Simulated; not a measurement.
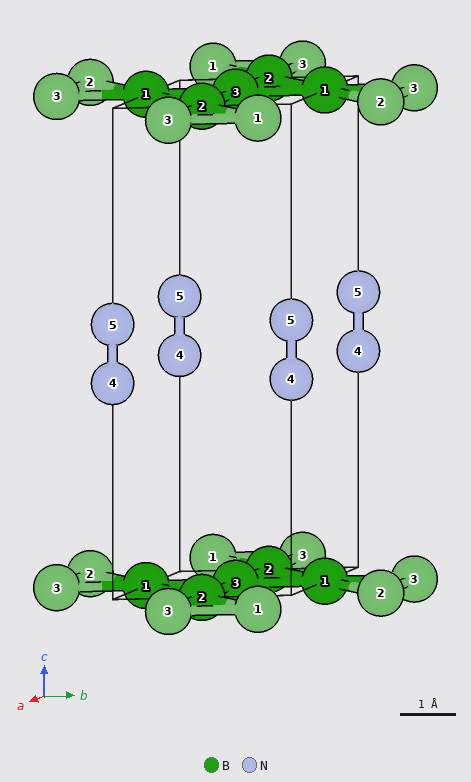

The starting structure (ball-and-stick view of the cell of the calculation, seen slightly off an axis; neighbours outside the cell are drawn fainter; atoms are numbered from 1 in the order of the input). An atom can appear more than once, as a periodic image. Near neighbours in the periodic cell (some may lie outside the picture): B has 4 B at 1.67 Å; N has 1 N at 1.10 Å.

**Geometry relaxation, with input and output: B3N2**

B3N2 (P6/mmm, 5 atoms in the cell), computed with DFT PBE, scalar-relativistic, plane waves, PAW, no spin polarisation.

The structure was made by a generator, so it may or may not be a known phase. Figures and captions count atoms from 1; the log counts them from 0 in places.

Input
```yaml
crystal:
  lattice:
    - [3.3361559065, 0.0, 0.0]
    - [-1.6680779532, 2.889195766, 0.0]
    - [0.0, 0.0, 9.2018840875]
  atoms:
    - { symbol: B, position: [0.5, 0.0, 0.0] }
    - { symbol: B, position: [0.0, 0.5, 0.0] }
    - { symbol: B, position: [0.5, 0.5, 0.0] }
    - { symbol: "N", position: [0.0, 0.0, 0.44012493] }
    - { symbol: "N", position: [0.0, 0.0, 0.55987507] }
basis:
  ecutwfc: 420
kpoints:
  mp_grid: { grid: [12, 12, 4] }
hamiltonian:
  xc: pbe
scf:
  occupations: { method: gaussian, width: 0.1 }
output:
  forces: true
  stress: true
  eigenvalues: true
  write_density: true
  write_potential: true
  elf: true
  volumetric_format: npy
relax:
  adjacent_minimum: "off"
  f_tol: 0.01
  max_steps: 80
  cell: { stress_tol: 0.05 }
```

Hardware: 1 thread of Intel Xeon @ 2.50GHz (Skylake/Cascade Lake), 189 GiB of memory available, shared host.

Launch command:
```bash
dft run input.yaml --threads 1 --pin off --max-ram 2560MiB --backend cpu --events-out ev --progress --plain --runs-dir out
```

Output
```
Engine: dft, x86_64-unknown-linux-gnu
Pseudopotentials: kind: paw
Pseudopotential: B, paw, valence charge 3, recommended cutoff 420 eV (normal), B.paw
Pseudopotential: N, paw, valence charge 5, recommended cutoff 420 eV (normal), N.paw
Functional definition: PBE
  parameter kappa = 0.804
  parameter beta = 0.06672455060314922
  exchange = pbe_x(kappa = kappa, mu = beta*pi^2/3)
  correlation = pbe_c(beta = beta)
Crystal: 5 atoms, lattice volume = 88.695 Å³
Basis set: ecut = 420 eV, 1747 PW (Γ), exchange–correlation on 48×48×128 points (8 copies of the dense FFT grid, shifted against one another)
Bands: 15, of which v1, the nominal top of the filled ones, is band 10 counted from 1 (9 counted from 0)
Symmetry: 24 space group operations
Space group: P6/mmm (ITA 191), of the structure as read, at distance tolerance 4.5e-5 Å
k-points: 57 of 576
Non-local potential: B, projectors of the file, l = 0: 2, l = 1: 2, l = 2: 1
Non-local potential: N, projectors of the file, l = 0: 2, l = 1: 2, l = 2: 1
PAW form: soft (Blöchl's): semilocal exchange-correlation on the pseudo side does not see the compensation charge
PAW one-centre angular grid: B, 110 points (default); XC on 64 Gauss nodes
PAW one-centre angular grid: N, 110 points (default); XC on 64 Gauss nodes
Initial density: superposition of atomic densities (neutral atoms: chi_scale 0, normalization atom), corrected by the library's trained network
Initial wavefunctions: pseudopotential atomic-orbital guess
Functional: x = pbe(κ = 0.804, μ = 0.2195149727645171), c = pbe(β = 0.06672455060314922)
SCF iter   1: F=—  HF=-1232.950062 eV  |F-HF|=—  |Δ(HF+E_count)|=         —  Δρ=8.82e-3  dr2=5.91e-2  ethr=1.77e-3  ⟨swp⟩=5.8  Hψ=4922  notcnv=0
preconditioner: auto → LDOS  [insulator: Δε(μ)=0.111 eV  Ē_g=10.131 eV  σ=0.100 eV  W_gap=0.57  n_scr=6 (ndim 8)  ℏωp=16.3 eV  f_vac=0.222  D(μ)=2.11/eV (n_scr^D=6)  ε∞_Penn≈3.6  β→1.0]
SCF iter   2: F=—  HF=-1232.934995 eV  |F-HF|=—  |Δ(HF+E_count)|=   1.51e-2  Δρ=3.31e-3  dr2=6.18e-3  ethr=3.11e-4  ⟨swp⟩=2.3  Hψ=2033  notcnv=0  defer=70
SCF iter   3: F=—  HF=-1232.935649 eV  |F-HF|=—  |Δ(HF+E_count)|=   6.54e-4  Δρ=1.42e-3  dr2=1.40e-3  ethr=3.25e-5  ⟨swp⟩=2.0  Hψ=1524  notcnv=0  defer=70
SCF iter   4: F=—  HF=-1232.935298 eV  |F-HF|=—  |Δ(HF+E_count)|=   3.51e-4  Δρ=3.62e-4  dr2=7.78e-5  ethr=7.39e-6  ⟨swp⟩=2.1  Hψ=1471  notcnv=0  defer=70
SCF iter   5: F=—  HF=-1232.935261 eV  |F-HF|=—  |Δ(HF+E_count)|=   3.69e-5  Δρ=9.26e-5  dr2=4.90e-6  ethr=4.10e-7  ⟨swp⟩=2.3  Hψ=1343  notcnv=0  defer=70
SCF iter   6: F=—  HF=-1232.935261 eV  |F-HF|=—  |Δ(HF+E_count)|=   4.82e-7  Δρ=1.17e-5  dr2=1.17e-7  ethr=2.58e-8  ⟨swp⟩=2.3  Hψ=1235  notcnv=0  defer=70
SCF iter   7: F=-1232.935261 eV  HF=-1232.935261 eV  |F-HF|=8.22e-10  |Δ(HF+E_count)|=   6.20e-9  Δρ=2.66e-6  dr2=4.79e-9  ethr=5.26e-10  ⟨swp⟩=13.5  Hψ=6093  notcnv=0
SCF 1 converged in 7 iterations: F = -1232.935261 eV  dr2 = 4.79e-9
  greatest PAW one-centre occupation: 0.857 electrons in one spin orbital (limit 2), on the N atom at site 4 (counted from 0), in its partial waves of l = 0
relax step   1: F+E_penalty+E_count = -1232.93526137 eV  Δ(F+E_penalty+E_count) = +0.000e0 eV  max|allowed force component| = 4.557e-3 eV/Å  Δτ_max = 0.0000 Å  P = +0.006 GPa  Ω = 88.695 Å³  (7 SCF iters, dr2 threshold 1.00e-7 eV, accepted)
Initial density: handed on by an earlier stage of this run
Initial wavefunctions: pseudopotential atomic-orbital guess (no wavefunctions were taken with the density)
iter 1 solved again at ethr=3.85e-8 eV; its pass at ethr=3.10e-3 eV (dr2=7.32e-6 eV) is discarded
SCF iter   1: F=—  HF=-1232.935313 eV  |F-HF|=—  |Δ(HF+E_count)|=         —  Δρ=2.82e-6  dr2=5.96e-9  ethr=3.85e-8  ⟨swp⟩=3.9  Hψ=7595  notcnv=0
preconditioner: auto → LDOS  [metal: Δε(μ)=0.043 eV  Ē_g=10.179 eV  σ=0.100 eV  W_gap=0.23  n_scr=6 (ndim 8)  ℏωp=16.3 eV  f_vac=0.223  D(μ)=2.89/eV (n_scr^D=24)  β→1.0]
SCF iter   2: F=—  HF=-1232.935261 eV  |F-HF|=—  |Δ(HF+E_count)|=   5.14e-5  Δρ=1.24e-6  dr2=6.70e-10  ethr=3.13e-11  ⟨swp⟩=2.9  Hψ=1623  notcnv=0
SCF iter   3: F=—  HF=-1232.935261 eV  |F-HF|=—  |Δ(HF+E_count)|=   1.80e-9  Δρ=4.60e-7  dr2=1.37e-10  ethr=3.53e-12  ⟨swp⟩=2.0  Hψ=1294  notcnv=0
SCF iter   4: F=-1232.935261 eV  HF=-1232.935261 eV  |F-HF|=1.09e-11  |Δ(HF+E_count)|=  1.93e-11  Δρ=1.15e-7  dr2=6.65e-12  ethr=1.00e-12  ⟨swp⟩=7.5  Hψ=4396  notcnv=0
SCF 2 converged in 4 iterations: F = -1232.935261 eV  dr2 = 6.65e-12
relax step   2: F+E_penalty+E_count = -1232.93526138 eV  Δ(F+E_penalty+E_count) = -9.989e-10 eV  max|allowed force component| = 4.563e-3 eV/Å  Δτ_max = 0.0000 Å  P = +0.006 GPa  Ω = 88.695 Å³  stress off target by 4.41e-2 GPa  SCF on the basis re-selected at this cell (its energy is not comparable with the rows above)  (4 SCF iters)
```

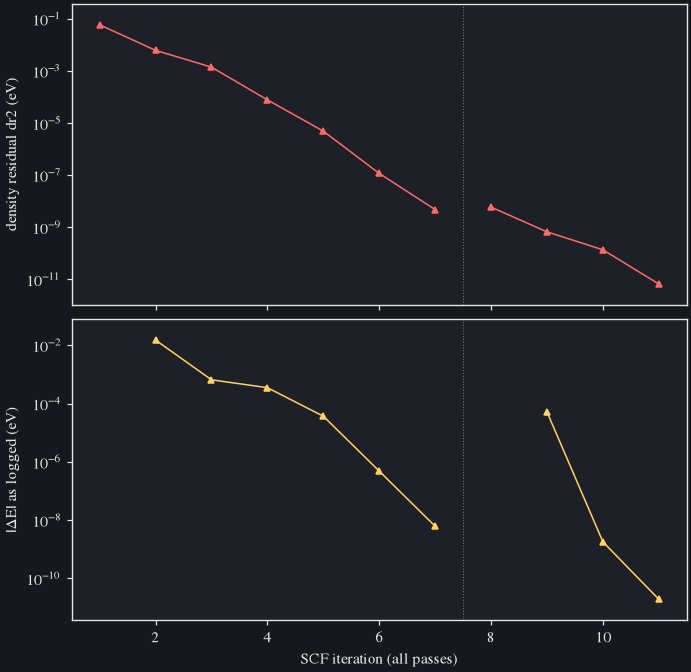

Convergence of the self-consistent field: density residual dr2 and size of the energy change against the SCF iteration. The dotted lines part the SCF passes of the relaxation: geometry steps, rejected trials and re-solves on a re-selected basis. The passes take 7 and 4 iterations.

```
basis re-selected at this cell: Δ(F+E_penalty+E_count) = -9.989e-10 eV, ΔP = +0.000 GPa vs the last step (what re-selecting the basis moved, of the pressure what is left beyond the Pulay correction that the steps carried, after the strain that the cell walked since its last selection, with what the two solves' SCF thresholds leave and, on support functions, any second-order correction that the steps lacked; it is no measure of the basis error at this ecutwfc). This SCF's stress stands 4.41e-2 GPa from its target on what of the cell is left free (relax.cell.stress_tol is 5.00e-2 GPa) and its largest allowed force component is 4.56e-3 eV/Å (relax.f_tol is 1.00e-2 eV/Å): within both
SCF converged after 4 iterations
Free energy (F): -1232.935261 eV
Harris-Foulkes:  -1232.935261 eV  (|F-HF|=1.09e-11)
Internal energy: -1232.920787 eV  (E = F + TS)
E sigma→0 (E₀):  -1232.928024 eV
Entropy (-TS):   -0.014475 eV (-2.895 meV/atom)
Fermi energy:    0.253779 eV
--- Per-component energies (eV) ---
  E_band       = -139.652793
  E_kinetic    = 392.988215
  E_local      = -1075.446406  (includes V_loc(G=0)·N_el)
  E_nonlocal   = 132.080338
  E_hartree    = 356.659254
  E_xc         = -208.503980
  E_vxc        = -255.829926  (∫ρ·V_xc dr)
  E_paw        = -490.669273  (= ΣΔE_a)
  E_vpaw       = -46.763619  (= ΣTr[D̂ρ^β])
  E_aug_tail   = 0.000169  (compensation charges beyond the density's cutoff)
  E_ewald      = -340.029104
  E_smearing   = -0.014475  (= −TS)
  E_closure    = 0.000000  (closes the sum)
  Σ components = -1232.935261   (vs F -1232.935261, Δ=0.00e0)
--- Forces (eV/Å), atoms counted from 1 ---
  atom   1  B      0.00000000     0.00000000     0.00000000
  atom   2  B      0.00000000     0.00000000     0.00000000
  atom   3  B     -0.00000000     0.00000000     0.00000000
  atom   4  N      0.00000000    -0.00000000    -0.00456293
  atom   5  N      0.00000000     0.00000000     0.00456293
  max |Σ_I F_I| component: 1.45e-19 eV/Å
--- Stress (GPa, compression-positive) ---
       -0.012369      -0.000000       0.000000
        0.000000      -0.012369       0.000000
        0.000000       0.000000       0.044073
  P = ⅓ Tr σ = 0.0064 GPa (0.064 kbar)
--- Band table (eV; the first three rows and the last of 57) ---
  k-point 0: bands = ["-22.8100", "-11.7564", "-8.3503", "-5.7989", "-5.5679", "-5.5679", "-5.1958", "-3.3685", "0.0455", "0.0455", "4.2959", "4.2959", "5.8362", "6.4688", "6.4688"]
  k-point 1: bands = ["-22.8100", "-11.7565", "-8.3480", "-5.7989", "-5.5678", "-5.5678", "-5.2093", "-3.3520", "0.0455", "0.0455", "4.2956", "4.2956", "5.7345", "6.4688", "6.4688"]
  k-point 2: bands = ["-22.8102", "-11.7567", "-8.3457", "-5.7991", "-5.5680", "-5.5680", "-5.2223", "-3.3354", "0.0453", "0.0453", "4.2955", "4.2955", "5.6408", "6.4689", "6.4689"]
  k-point 56: bands = ["-22.6450", "-8.6529", "-8.6529", "-7.8599", "-6.4319", "-6.4319", "-5.2870", "-4.5056", "1.0868", "1.0868", "3.1227", "3.1227", "3.9219", "3.9219", "5.6086"]
--- Relaxed structure (1 steps of the walk, 1 accepted, 1 SCFs on fresh bases) ---
  F+E_penalty+E_count = -1232.93526138 eV   max|allowed force component| = 4.563e-3 eV/Å   (the final SCF, on the basis selected at the relaxed cell)
  cell:  # Å, volume = 88.6952 Å³
    - [3.336155906491627, -2.8867531717236967e-11, 0.0]
    - [-1.6680779532208134, 2.889195766021685, 0.0]
    - [0.0, 0.0, 9.2018840875]
  atoms:
    - { symbol: B, position: [0.5, 8.077935669463161e-28, 0.0] }
    - { symbol: B, position: [0.0, 0.5, 0.0] }
    - { symbol: B, position: [0.5, 0.49999999999999994, 0.0] }
    - { symbol: N, position: [0.0, 0.0, 0.44012493] }
    - { symbol: N, position: [0.0, 0.0, 0.55987507] }
```

Trajectory as extended XYZ (Å, eV, eV/Å), 2 frames, from step=1 to step=2
```
5
Lattice="3.3362 0.0000 0.0000 -1.6681 2.8892 0.0000 0.0000 0.0000 9.2019" Properties=species:S:1:pos:R:3:forces:R:3 step=1 energy=-1232.93526 pressure_GPa=0.01
B     1.6681    0.0000    0.0000    0.0000   0.0000   0.0000
B    -0.8340    1.4446    0.0000    0.0000   0.0000   0.0000
B     0.8340    1.4446    0.0000    0.0000   0.0000   0.0000
N     0.0000    0.0000    4.0500    0.0000   0.0000  -0.0046
N     0.0000    0.0000    5.1519    0.0000   0.0000   0.0046
5
Lattice="3.3362 0.0000 0.0000 -1.6681 2.8892 0.0000 0.0000 0.0000 9.2019" Properties=species:S:1:pos:R:3:forces:R:3 step=2 energy=-1232.93526 pressure_GPa=0.01
B     1.6681    0.0000    0.0000    0.0000   0.0000   0.0000
B    -0.8340    1.4446    0.0000    0.0000   0.0000   0.0000
B     0.8340    1.4446    0.0000    0.0000   0.0000   0.0000
N     0.0000    0.0000    4.0500    0.0000   0.0000  -0.0046
N     0.0000    0.0000    5.1519    0.0000   0.0000   0.0046
```

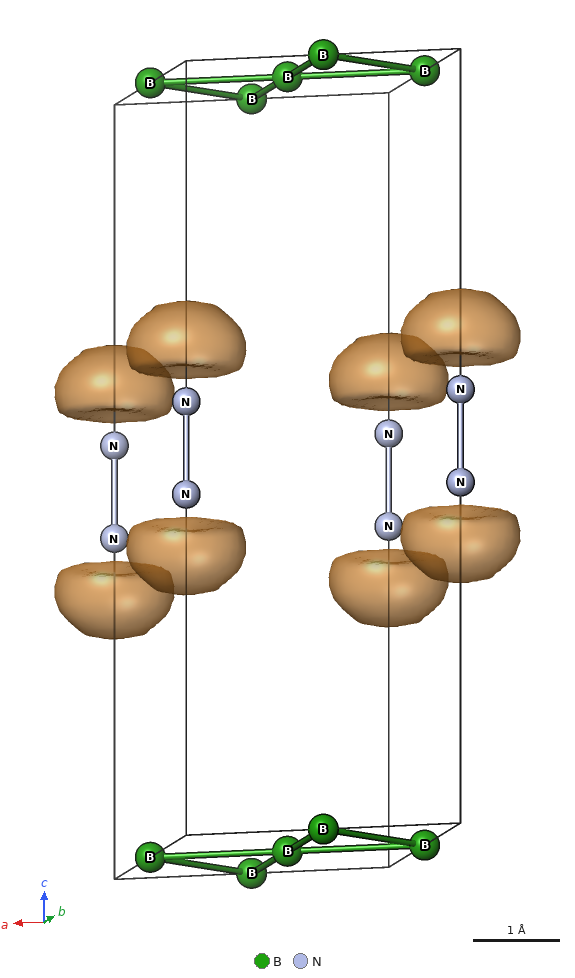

Isosurface of the ELF at 0.9 (orange), seen at an oblique angle. Only the valence region is drawn (cores and ρ < 0.01 e/Å³ removed). Sticks mark near contacts. The outline is the cell set on symmetry axes. Values along some short contacts: N–N (1.10 Å): the ELF peaks at about 0.85 between the atoms (inside overlapping PAW spheres, so only a guide); a multiple bond by its length, whose ELF region spreads away from the axis. B–B (1.67 Å): the ELF peaks at about 0.85 between the atoms, which marks a shared electron pair. In a PAW calculation such maps are meaningful between the atoms, not at the nuclei.

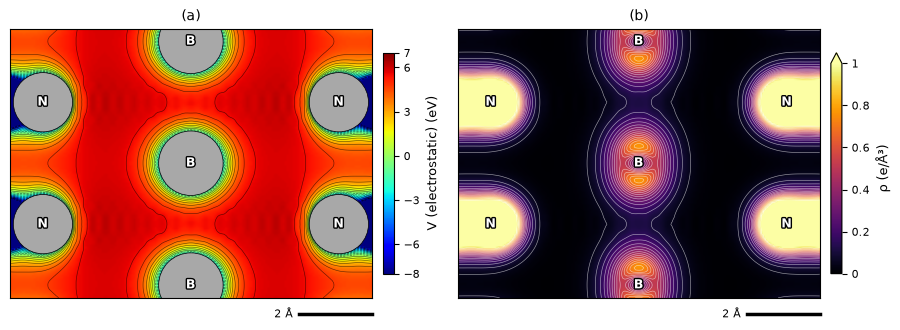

(a) electrostatic potential energy of an electron; (b) valence pseudo-density on the (11̄0) plane of the conventional cell. Grey discs, where drawn, cover atomic cores. The density dies away to nearly zero in the voids. Outside the cores the potential energy rises away from the atoms and is highest about 1.7 Å from the nearest atoms; outside the discs it spans about 14 eV, and its zero is arbitrary.

Summary

```tsv
quantity	value
outcome	converged
space group (tolerance 0.01 Å)	P6/mmm (191)
electrons treated	19
free energy	−1232.9353 eV
Fermi energy	0.254 eV
gap on the k-point mesh	none (metallic)
pressure	0.01 GPa
final volume	88.70 Å³
largest force (length of the vector) at the end	0.005 eV/Å
final cell	a = 3.336 Å, b = 3.336 Å, c = 9.202 Å, α = 90.00°, β = 90.00°, γ = 120.00°
wall time	23 s
peak memory	0.4 GiB
```

The cell holds an odd number of electrons but the run has no spin polarisation.
